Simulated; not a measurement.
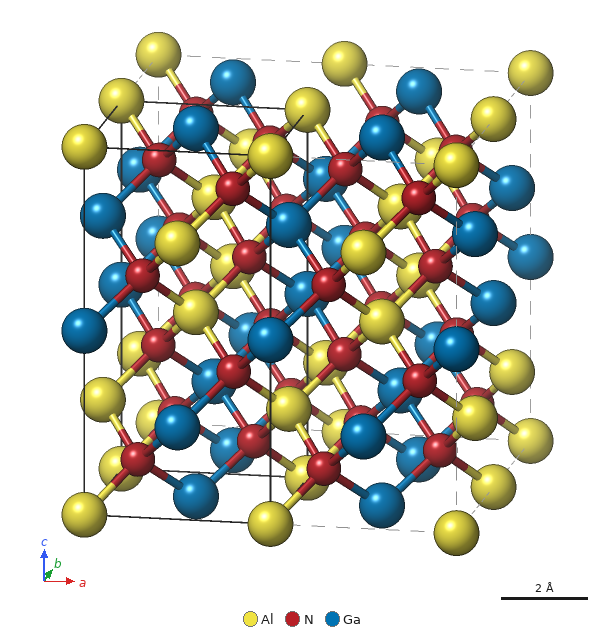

Shown here is a ball-and-stick view of the crystal, taken slightly off an axis. The solid box is one conventional unit cell, and 2×2×1 cells are shown.

AlGaN2, space group I-42d (No. 122), a = 4.43 Å, b = 4.43 Å, c = 8.87 Å, α = 90.00°, β = 90.00°, γ = 90.00°.

Results below were computed with difference of finished runs, DFT, PBE0, plane waves, PAW; the settings were a kinetic-energy cutoff of 420 eV.

Q: Metal or not?

A: An insulator at this level, with a gap of 4.93 eV.

Provenance: a structure type filled with these elements by a generator (whether the compound takes this form wasn't checked). Earlier steps of the study may have refined or changed the cell and positions. A calculation with the program used it as input.
